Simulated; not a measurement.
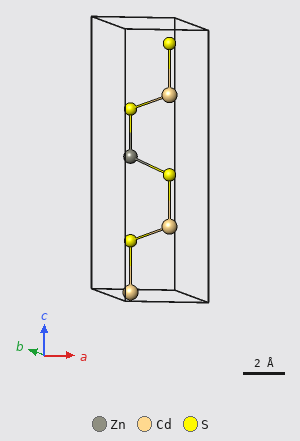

Lattice vibrations of solid ZnCd₃S₄ (a generated structure), space group P3m1 (No. 156), at the zone centre. A ball-and-stick model of the cell of the calculation, seen slightly off an axis.

All numbers below come from DFT PBE, scalar-relativistic, plane waves, PAW.

Input file:
```yaml
crystal:
  lattice:
    - [4.0999755066, 2.89e-08, 0.0]
    - [-2.0499877783, 3.5506829291, 0.0]
    - [0.0, 0.0, 13.484202913]
  atoms:
    - { symbol: Zn, position: [0.3333333333, 0.6666666667, 0.5023885147] }
    - { symbol: Cd, position: [0.3333333333, 0.6666666667, 0.0034316685] }
    - { symbol: Cd, position: [0.6666666667, 0.3333333333, 0.2619880876] }
    - { symbol: Cd, position: [0.6666666667, 0.3333333333, 0.7451090549] }
    - { symbol: S, position: [0.3333333333, 0.6666666667, 0.192994807] }
    - { symbol: S, position: [0.3333333333, 0.6666666667, 0.6771153436] }
    - { symbol: S, position: [0.6666666667, 0.3333333333, 0.4522590686] }
    - { symbol: S, position: [0.6666666667, 0.3333333333, 0.934713455] }
basis:
  ecutwfc: 420
kpoints:
  mp_grid: { grid: [12, 12, 2] }
hamiltonian:
  xc: pbe
scf:
  occupations: { method: fixed }
output:
  eigenvalues: true
phonons:
  method: dfpt
  dielectric: true
  rigid_motions: translations
  eigenvectors: true
  qmesh: [2, 2, 1]
  temperatures: { t_max: 1000, t_step: 100 }
  qpath:
    path:
      - [[0.0, 0.0, 0.0], [0.5, 0.0, 0.0], [0.33333333, 0.33333333, 0.0], [0.0, 0.0, 0.0], [0.0, 0.0, 0.5], [0.5, 0.0, 0.5], [0.33333333, 0.33333333, 0.5], [0.0, 0.0, 0.5]]
      - [[0.5, 0.0, 0.5], [0.5, 0.0, 0.0]]
      - [[0.33333333, 0.33333333, 0.5], [0.33333333, 0.33333333, 0.0]]
    npoints: 8
```

Command:
```bash
dft run input.yaml --threads 4 --pin off --max-ram 8192MiB --backend cpu --events-out ev --progress --plain --runs-dir out
```

Frequencies are those without the non-analytic (LO–TO) term.

> List the optical modes.

The calculation's cell holds 8 atoms, so there are 21 optical modes, in 14 levels. The optical modes span 7E + 7A₁. No level is unstable.

```csv
level,symmetry,frequency (cm⁻¹),activity
1,E,36,infrared- and Raman-active
2,E,37,infrared- and Raman-active
3,E,54,infrared- and Raman-active
4,A₁,100,infrared- and Raman-active
5,A₁,108,infrared- and Raman-active
6,A₁,147,infrared- and Raman-active
7,E,199,infrared- and Raman-active
8,A₁,229,infrared- and Raman-active
9,E,231,infrared- and Raman-active
10,E,236,infrared- and Raman-active
11,E,242,infrared- and Raman-active
12,A₁,287,infrared- and Raman-active
13,A₁,290,infrared- and Raman-active
14,A₁,308,infrared- and Raman-active
```

The displacement patterns (one member of each degenerate set), 6 of the levels:

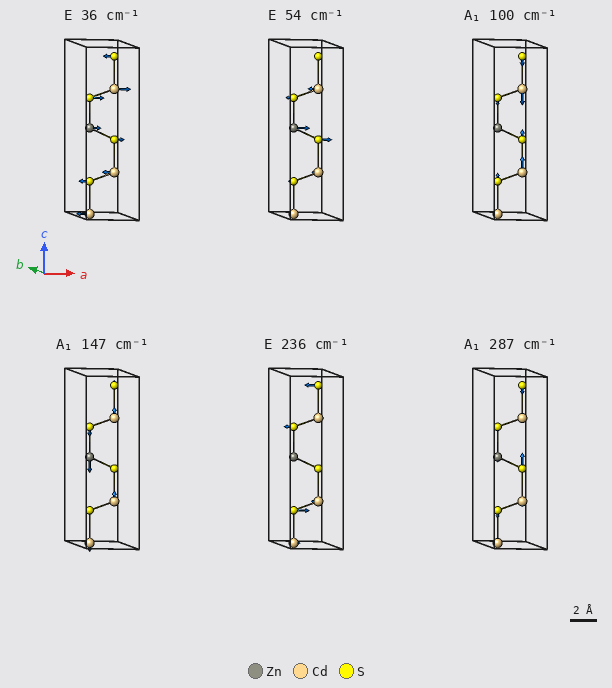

Cost: a run of the PBE phonon calculation behind this took 29 min on 4 threads of Arm Neoverse V2, with a peak memory of 3.7 GiB. The host was shared, and the program was a development build.
